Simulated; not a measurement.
KH

```
CELL_PARAMETERS angstrom
5.64436 0.00000 0.00000
0.00000 5.64436 0.00000
0.00000 0.00000 5.64436
ATOMIC_POSITIONS crystal
K 0.00000 0.00000 0.00000
K 0.50000 0.50000 0.00000
K 0.50000 0.00000 0.50000
K 0.00000 0.50000 0.50000
H 0.50000 0.00000 0.00000
H 0.00000 0.50000 0.00000
H 0.00000 0.00000 0.50000
H 0.50000 0.50000 0.50000
```

Space group Fm-3m; a structure generated by program, which may or may not match a known phase; changed on purpose from its base cell (volume × 0.97).

These are results of DFT PBE, scalar-relativistic, plane waves, PAW, not measurements.

Question: What will maps of the valence pseudo-density and electron localisation function show?

Answer: K–H (2.82 Å): ρ is about 0.08 e/Å³ halfway; the ELF climbs to about 1 towards the hydrogen; an ionic contact to a hydride ion.

Question: Metal or insulator at this level of theory?

Answer: It is gapped, with a Kohn–Sham gap of 3.4 eV at the computed k-points (the band edges may lie off the mesh, which would make the gap smaller).

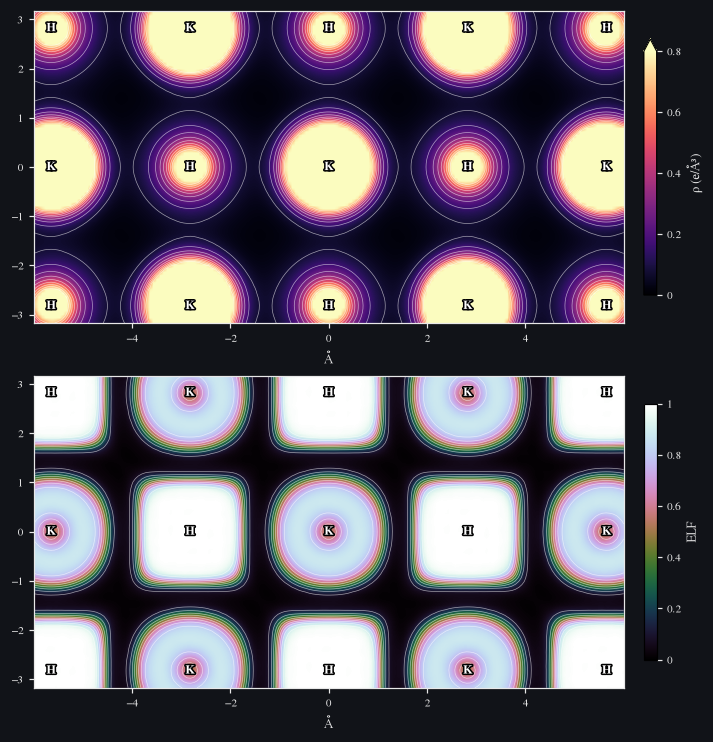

Computed valence pseudo-density and electron localisation function on the (010) plane of the conventional cell, in this order. 

The PBE single point behind this (2 atoms in its input) took 0.73 s of wall time on one thread of Intel Xeon 6975P-C (Granite Rapids). Command: `dft run input.yaml --threads 1 --pin off --max-ram 2048MiB --backend cpu --events-out ev --progress --plain --runs-dir out`. The host was shared with other jobs. The program was a development build.
